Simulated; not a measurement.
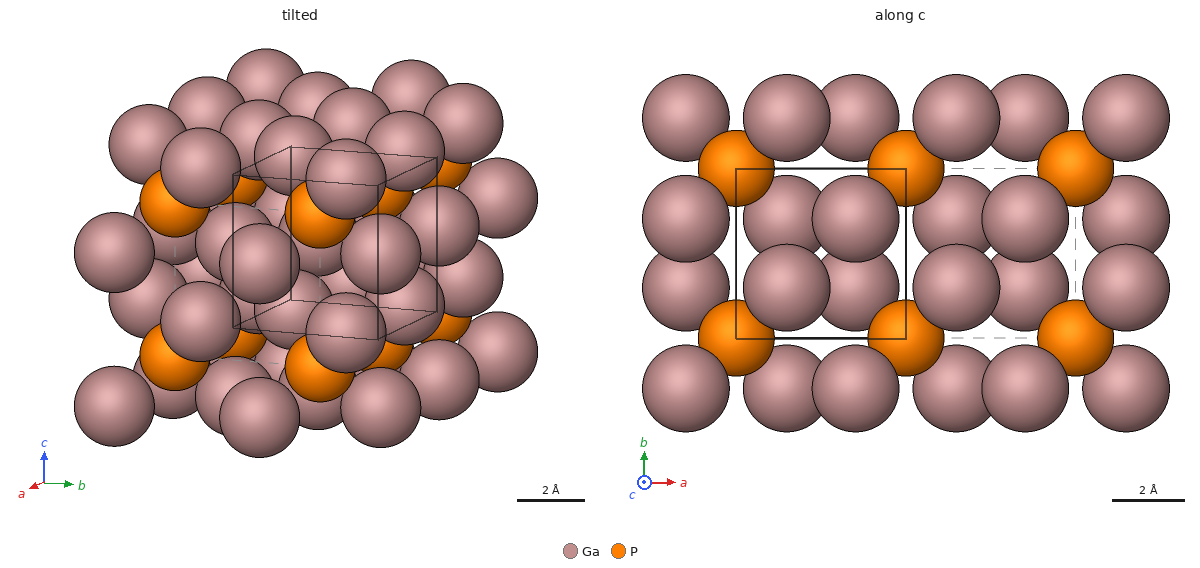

We look at a space-filling model of the crystal slightly off an axis and along the c axis. A 2×1×1 array of cells is drawn; the simulation cell has the solid edges. Finite groups of bonded atoms are drawn whole.

This input was run:
```yaml
crystal:
  lattice:
    - [4.7148893921, 0.0, 0.0]
    - [0.0, 4.7148893921, 0.0]
    - [0.0, 0.0, 4.7148893921]
  atoms:
    - { symbol: Ga, position: [0.2971284292, 0.2971284292, 0.2971284292] }
    - { symbol: Ga, position: [0.7028715708, 0.7028715708, 0.2971284292] }
    - { symbol: Ga, position: [0.2971284292, 0.7028715708, 0.7028715708] }
    - { symbol: Ga, position: [0.7028715708, 0.2971284292, 0.7028715708] }
    - { symbol: P, position: [0.0, 0.0, 0.0] }
basis:
  ecutwfc: 420
kpoints:
  mp_grid: { grid: [8, 8, 8] }
  band_path:
    path:
      - [[0.0, 0.0, 0.0], [0.0, 0.5, 0.0], [0.5, 0.5, 0.0], [0.0, 0.0, 0.0], [0.5, 0.5, 0.5], [0.0, 0.5, 0.0]]
      - [[0.5, 0.5, 0.5], [0.5, 0.5, 0.0]]
    npoints: 14
hamiltonian:
  xc: pbe
scf:
  occupations: { method: gaussian, width: 0.1 }
  n_extra_bands: 12
output:
  forces: true
  stress: true
  eigenvalues: true
  populations: true
  dos: { projected: true, de: 0.02, nscf_kmesh: { grid: [10, 10, 10] } }
  bader: true
  write_density: true
  write_potential: true
  elf: true
  volumetric_format: npy
```
Run as:
```sh
dft run input.yaml --threads 1 --pin off --max-ram 2560MiB --backend cpu --events-out ev --progress --plain --runs-dir out
```

Theory: DFT PBE, scalar-relativistic, plane waves, PAW. Numerical settings: plane-wave cutoff 420 eV, an 8×8×8 grid in reciprocal space, Gaussian smearing of 0.1 eV, no spin polarisation.

What is the electronic character?

Answer. No gap: in this calculation bands cross the Fermi level.

Which way would the volume go on relaxing?

Answer. The computed pressure is 0.0 GPa, close to zero.

Starting structure: a structure type filled with these elements by a generator (whether the compound takes this form wasn't checked). Earlier steps of the study, as a rule a relaxation of our own, may have changed the cell and positions, so they can lie some per cent off the listed ones. An electronic-structure calculation with the program was run on it.

Timing: the PBE single point behind this (5 atoms in its input) needed 2 min of wall time on one thread of AMD EPYC (Zen 3), with a peak memory of 0.5 GiB. The host was shared with other jobs. The program was a development build.
